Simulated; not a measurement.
**Cl: band-structure calculation**

The run: band-structure calculation of Cl (Im-3m, 1 atom in the cell). Method and program: DFT, PBE, PAW with the program's default frozen-core files, scalar-relativistic, no spin polarisation.

Its volume is 0.40 times that of the source entry. It belongs to a series of runs on one base structure; here: volume scaled by 0.4, PAW files.

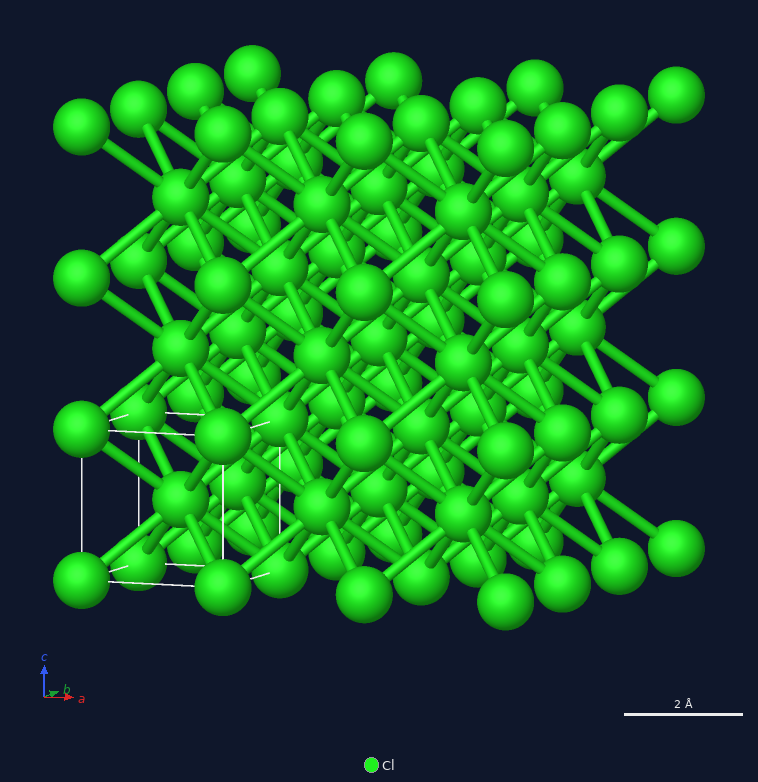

Figure 1. The input geometry (ball-and-stick view of the cell 2 times as large as that of the calculation, set on its symmetry axes, repeated 3 × 3 × 3, seen slightly off an axis).

## Input file
```yaml
crystal:
  lattice:
    - [-1.2926733387, 1.2926733387, 1.2926733387]
    - [1.2926733387, -1.2926733387, 1.2926733387]
    - [1.2926733387, 1.2926733387, -1.2926733387]
  atoms:
    - { symbol: Cl, position: [0.0, 0.0, 0.0] }
kpoints:
  mp_grid: { grid: [17, 17, 17] }
  band_path:
    path:
      - [0.0, 0.0, 0.0]
      - [0.5, -0.5, 0.5]
      - [0.0, 0.0, 0.5]
      - [0.0, 0.0, 0.0]
      - [0.25, 0.25, 0.25]
      - [0.5, -0.5, 0.5]
      - [0.25, 0.25, 0.25]
      - [0.0, 0.0, 0.5]
    npoints: 8
scf:
  occupations: { method: fermi_dirac, width: 0.1 }
hamiltonian:
  xc: pbe
  pseudopotentials: { kind: paw }
output:
  forces: true
  stress: true
  eigenvalues: true
  populations: true
  dos: { projected: true, de: 0.2, e_range: [-14, 8] }
```

Launched with:
```bash
dft run input.yaml --threads 1 --pin off --max-ram 2048MiB --backend cpu --events-out ev --progress --plain --runs-dir out
```

## The program's output
```
Engine: dft, aarch64-unknown-linux-gnu
Pseudopotentials: kind: paw
Pseudopotential: Cl, paw, valence charge 7, recommended cutoff 420 eV (normal), Cl.paw
Functional definition: PBE
  parameter kappa = 0.804
  parameter beta = 0.06672455060314922
  exchange = pbe_x(kappa = kappa, mu = beta*pi^2/3)
  correlation = pbe_c(beta = beta)
Crystal: 1 atoms, lattice volume = 8.640 Å³
Basis set: ecut = 420 eV, 177 PW (Γ), exchange–correlation on 30×30×30 points (8 copies of the dense FFT grid, shifted against one another)
Bands: 8, of which v1, the nominal top of the filled ones, is band 4 counted from 1 (3 counted from 0)
Symmetry: 48 space group operations
Space group: Im-3m (ITA 229), of the structure as read, at distance tolerance 2.1e-5 Å
k-points: 165 of 4913
Non-local potential: Cl, projectors of the file, l = 0: 2, l = 1: 2, l = 2: 2
PAW form: soft (Blöchl's): semilocal exchange-correlation on the pseudo side does not see the compensation charge
PAW one-centre angular grid: Cl, 110 points (default); XC on 64 Gauss nodes
Initial density: superposition of atomic densities (neutral atoms: chi_scale 0, normalization atom), corrected by the library's trained network
Initial wavefunctions: pseudopotential atomic-orbital guess
Functional: x = pbe(κ = 0.804, μ = 0.2195149727645171), c = pbe(β = 0.06672455060314922)
SCF iter   1: F=—  HF=-1074.419083 eV  |F-HF|=—  |Δ(HF+E_count)|=         —  Δρ=2.66e-2  dr2=3.97e-2  ethr=1.77e-3  ⟨swp⟩=5.3  Hψ=10735  notcnv=0
preconditioner: auto → none  [metal: Δε(μ)=0.023 eV  Ē_g=22.728 eV  σ=0.100 eV  W_gap=0.06  n_scr=0 (ndim 8)  ℏωp=33.4 eV  f_vac=0.000  D(μ)=0.56/eV (n_scr^D=0)]
SCF iter   2: F=—  HF=-1074.405293 eV  |F-HF|=—  |Δ(HF+E_count)|=   1.38e-2  Δρ=9.91e-3  dr2=4.78e-3  ethr=5.67e-4  ⟨swp⟩=2.0  Hψ=3325  notcnv=0  defer=5
SCF iter   3: F=—  HF=-1074.405610 eV  |F-HF|=—  |Δ(HF+E_count)|=   3.17e-4  Δρ=1.23e-3  dr2=2.78e-5  ethr=6.83e-5  ⟨swp⟩=2.0  Hψ=1892  notcnv=0  defer=5
SCF iter   4: F=—  HF=-1074.405686 eV  |F-HF|=—  |Δ(HF+E_count)|=   7.62e-5  Δρ=7.47e-5  dr2=2.85e-7  ethr=3.97e-7  ⟨swp⟩=2.0  Hψ=1907  notcnv=0  defer=5
iter 5 did not close the SCF: its close was put off for the readings that it lacked (scf_convergence_deferred on its scf_iter line)
SCF iter   5: F=-1074.405686 eV  HF=-1074.405686 eV  |F-HF|=4.68e-9  |Δ(HF+E_count)|=   5.53e-8  Δρ=6.80e-6  dr2=9.41e-10  ethr=4.07e-9  ⟨swp⟩=2.2  Hψ=1918  notcnv=0  defer=5
SCF iter   6: F=-1074.405686 eV  HF=-1074.405686 eV  |F-HF|=6.82e-13  |Δ(HF+E_count)|=   4.69e-9  Δρ=3.45e-7  dr2=5.57e-12  ethr=1.34e-11  ⟨swp⟩=1.3  Hψ=3973  notcnv=0
SCF 1 converged in 6 iterations: F = -1074.405686 eV  dr2 = 5.57e-12
  greatest PAW one-centre occupation: 0.948 electrons in one spin orbital (limit 2), on the Cl atom at site 0 (counted from 0), in its partial waves of l = 0
```

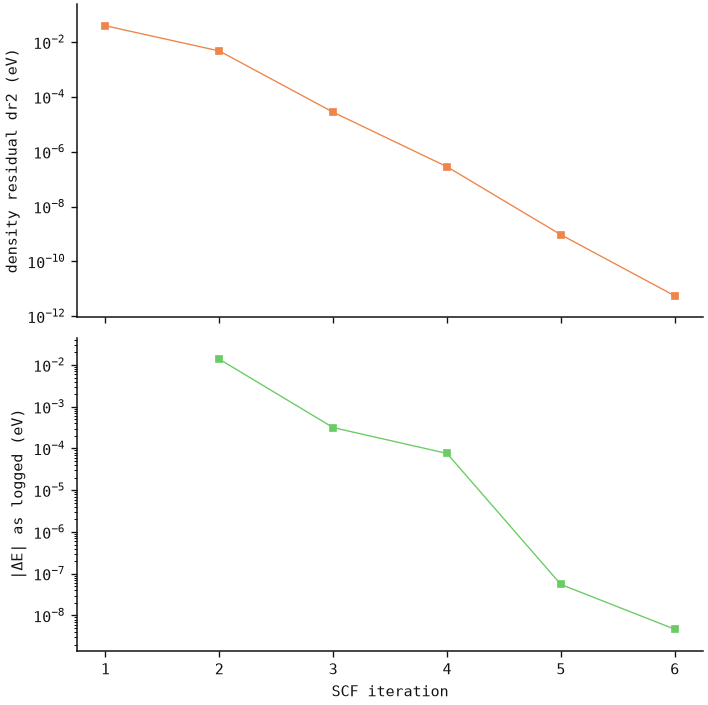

Figure 2. Convergence of the self-consistent field: density residual dr2 and size of the energy change against the SCF iteration. The residual falls at every step.

```
NSCF: frozen V_eff on 57 k-points
SCF converged after 6 iterations
Free energy (F): -1074.405686 eV
Harris-Foulkes:  -1074.405686 eV  (|F-HF|=6.82e-13)
Internal energy: -1074.387586 eV  (E = F + TS)
E sigma→0 (E₀):  -1074.396636 eV
Entropy (-TS):   -0.018100 eV (-18.100 meV/atom)
Fermi energy:    21.952853 eV
--- Per-component energies (eV) ---
  E_band       = 80.001979
  E_kinetic    = 181.040419
  E_local      = -29.158030  (includes V_loc(G=0)·N_el)
  E_nonlocal   = 30.564132
  E_hartree    = 12.579487
  E_xc         = -113.784551
  E_vxc        = -131.128879  (∫ρ·V_xc dr)
  E_paw        = -659.026512  (= ΣΔE_a)
  E_vpaw       = 3.525253  (= ΣTr[D̂ρ^β])
  E_aug_tail   = 0.000095  (compensation charges beyond the density's cutoff)
  E_ewald      = -496.602627
  E_smearing   = -0.018100  (= −TS)
  E_closure    = 0.000000  (closes the sum)
  Σ components = -1074.405686   (vs F -1074.405686, Δ=0.00e0)
--- Forces (eV/Å), atoms counted from 1 ---
  atom   1  Cl    -0.00000000     0.00000000    -0.00000000
  max |Σ_I F_I| component: 2.36e-32 eV/Å
--- Stress (GPa, compression-positive) ---
      237.819130      -0.000000      -0.000000
       -0.000000     237.819130      -0.000000
        0.000000      -0.000000     237.819130
  P = ⅓ Tr σ = 237.8191 GPa (2378.191 kbar)
--- Band table (eV; the first three rows and the last of 165) ---
  k-point 0: bands = ["-5.2284", "25.4100", "25.4100", "25.4100", "33.6275", "33.6275", "33.6275", "38.9798"]
  k-point 1: bands = ["-5.0879", "24.6517", "25.0058", "25.3447", "33.2980", "33.7557", "34.2578", "38.3036"]
  k-point 2: bands = ["-4.6675", "22.7134", "24.0651", "25.1560", "32.4668", "33.6265", "35.8716", "37.5239"]
  k-point 164: bands = ["9.8682", "13.4531", "13.4531", "13.4944", "21.7669", "22.1929", "46.9542", "46.9542"]
--- Löwdin populations: 1 site ---
  site symbol       q [e]
     0     Cl      6.7801
  spilling = 0.031415 (of n_electrons = 7.000000)
```

## File dos.tsv
```
# E-E_F[eV]	g_bin_mean(E)[states/eV]	N(E)
# format = dft-dos/2
# fermi_ev = 21.952853
# fermi_mp_grid = 17 17 17
# fermi_mp_shift = 0 0 0
# tetrahedron_fermi_ev = 21.922585
# g_bin_mean(E): the states in a bin one row spacing wide, centred on E, divided by that spacing. States that the method places at a single energy (under output.dos.method: tetrahedron, those of a tetrahedron whose four corners have one energy) are counted whole in the row whose bin holds that energy (on the edge of two bins, in the lower row). The sum of g_bin_mean over a run of rows, times the row spacing, is the number of states from half a spacing under the first of them to half a spacing over the last (a plain sum, not the trapezoid rule).
-14.000000	1.765194e-1	2.084286e0
-13.800000	1.961531e-1	2.121129e0
-13.600000	2.220423e-1	2.163572e0
-13.400000	2.321227e-1	2.208808e0
-13.200000	2.468590e-1	2.256572e0
-13.000000	2.686727e-1	2.307971e0
-12.800000	2.994843e-1	2.364360e0
-12.600000	3.556149e-1	2.430372e0
-12.400000	3.890643e-1	2.503779e0
-12.200000	3.610841e-1	2.580107e0
-12.000000	3.471769e-1	2.652539e0
-11.800000	3.252853e-1	2.718713e0
-11.600000	3.013181e-1	2.781873e0
-11.400000	2.844010e-1	2.840038e0
-11.200000	2.732679e-1	2.895606e0
-11.000000	2.904606e-1	2.952617e0
-10.800000	2.852624e-1	3.009338e0
-10.600000	2.899383e-1	3.066819e0
-10.400000	2.957053e-1	3.125745e0
-10.200000	2.993994e-1	3.184606e0
-10.000000	3.145697e-1	3.246046e0
-9.800000	3.222390e-1	3.310063e0
-9.600000	3.235126e-1	3.374623e0
-9.400000	3.276536e-1	3.439713e0
-9.200000	3.310306e-1	3.505675e0
-9.000000	3.334415e-1	3.571821e0
-8.800000	3.487467e-1	3.640264e0
-8.600000	3.585779e-1	3.710732e0
-8.400000	3.710383e-1	3.784027e0
-8.200000	3.733385e-1	3.858661e0
-8.000000	3.687871e-1	3.932717e0
-7.800000	3.662845e-1	4.006133e0
-7.600000	3.672834e-1	4.079538e0
-7.400000	3.738996e-1	4.153680e0
-7.200000	3.678833e-1	4.228084e0
-7.000000	3.608454e-1	4.300782e0
-6.800000	3.630878e-1	4.372999e0
-6.600000	3.626712e-1	4.445666e0
-6.400000	3.651481e-1	4.518287e0
-6.200000	3.719942e-1	4.591948e0
-6.000000	3.739234e-1	4.667064e0
-5.800000	3.688895e-1	4.741236e0
-5.600000	3.634669e-1	4.814372e0
-5.400000	3.625468e-1	4.886830e0
-5.200000	3.670283e-1	4.959647e0
-5.000000	3.772420e-1	5.034065e0
-4.800000	3.764355e-1	5.109775e0
-4.600000	3.814781e-1	5.185168e0
-4.400000	3.772171e-1	5.261395e0
-4.200000	3.772398e-1	5.336651e0
-4.000000	3.819968e-1	5.412451e0
-3.800000	3.837262e-1	5.489054e0
-3.600000	3.856139e-1	5.566208e0
-3.400000	3.952678e-1	5.643693e0
-3.200000	4.020641e-1	5.723384e0
-3.000000	3.955268e-1	5.803736e0
-2.800000	4.052333e-1	5.883117e0
-2.600000	4.160818e-1	5.966339e0
-2.400000	4.026269e-1	6.048081e0
-2.200000	3.818835e-1	6.126735e0
-2.000000	3.724712e-1	6.201705e0
-1.800000	3.755558e-1	6.276171e0
-1.600000	3.766465e-1	6.351946e0
-1.400000	3.750945e-1	6.426554e0
-1.200000	3.770930e-1	6.501970e0
-1.000000	3.863607e-1	6.578191e0
-0.800000	3.966643e-1	6.656461e0
-0.600000	4.107491e-1	6.737115e0
-0.400000	4.383513e-1	6.821295e0
-0.200000	4.859848e-1	6.913354e0
0.000000	5.545860e-1	7.016449e0
0.200000	6.732125e-1	7.138451e0
0.400000	8.801117e-1	7.288977e0
0.600000	5.501374e-1	7.444306e0
0.800000	4.673578e-1	7.543228e0
1.000000	4.162770e-1	7.631622e0
1.200000	3.625670e-1	7.709595e0
1.400000	3.199562e-1	7.777010e0
1.600000	2.700915e-1	7.836342e0
1.800000	2.408580e-1	7.886963e0
2.000000	2.157183e-1	7.932540e0
2.200000	1.989190e-1	7.973906e0
2.400000	1.804869e-1	8.011869e0
2.600000	1.723378e-1	8.046900e0
2.800000	1.486047e-1	8.079524e0
3.000000	1.219497e-1	8.106407e0
3.200000	9.994647e-2	8.128877e0
3.400000	8.003691e-2	8.146412e0
3.600000	7.151946e-2	8.161148e0
3.800000	7.506309e-2	8.175789e0
4.000000	7.894345e-2	8.191209e0
4.200000	8.199239e-2	8.207303e0
4.400000	8.541415e-2	8.224029e0
4.600000	8.848476e-2	8.241445e0
4.800000	9.180884e-2	8.259458e0
5.000000	9.487395e-2	8.278134e0
5.200000	9.818990e-2	8.297428e0
5.400000	1.020136e-1	8.317438e0
5.600000	1.060845e-1	8.338243e0
5.800000	1.103464e-1	8.359883e0
6.000000	1.148802e-1	8.382377e0
6.200000	1.284781e-1	8.406328e0
6.400000	1.540909e-1	8.434374e0
6.600000	1.867668e-1	8.468256e0
6.800000	2.432632e-1	8.510852e0
7.000000	2.835668e-1	8.563775e0
7.200000	3.508141e-1	8.626304e0
7.400000	4.265193e-1	8.704271e0
7.600000	5.141764e-1	8.797397e0
7.800000	6.579113e-1	8.912266e0
8.000000	7.115542e-1	9.058215e0
```

## File populations.tsv
```
# site	symbol	l	j	q
# orbitals = lowdin
# n_electrons = 7.000000
# spilling = 0.031415
0	Cl	0_3S	-	1.960256
0	Cl	1_3P	-	4.819837
```

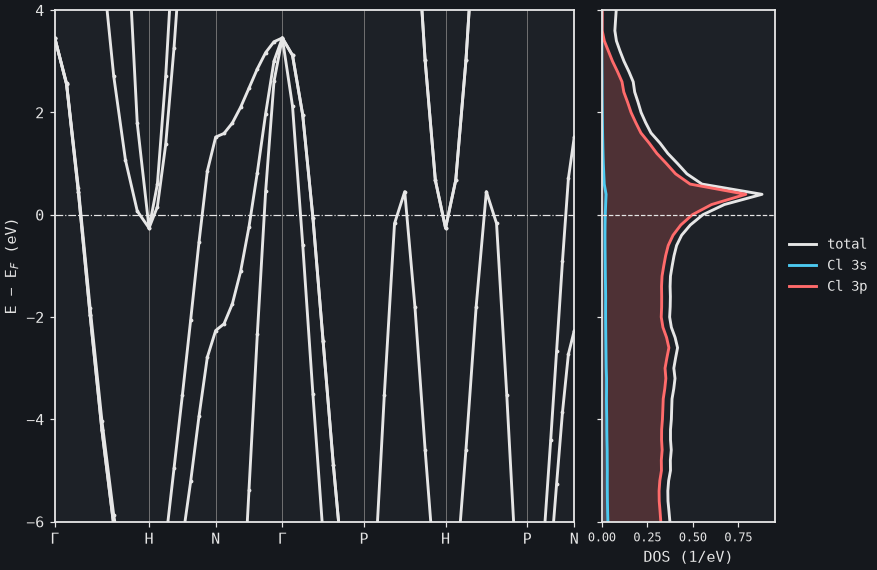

Figure 3. Band structure along Γ–H–N–Γ–P–H–P–N and density of states (projected on Löwdin-orthogonalised atomic shells), with energies from the Fermi level. Bands cross the Fermi level: a metal at this level of theory.

## Results in brief

- outcome: converged
- space group (tolerance 0.01 Å): Im-3m (229)
- electrons treated: 7
- free energy: −1074.4057 eV
- Fermi energy: 21.953 eV
- pressure: 237.82 GPa
- electronic character: metal
- largest force (length of the vector): under 0.001 eV/Å
- hardware: 1 thread of Arm Neoverse V1, 24 GiB of memory available, shared host
- wall time: 1.6 s
- peak memory: 0.25 GiB

The cell holds an odd number of electrons but the run has no spin polarisation. The cell is under a pressure of 238 GPa at this level, so it is not at its volume of zero pressure.
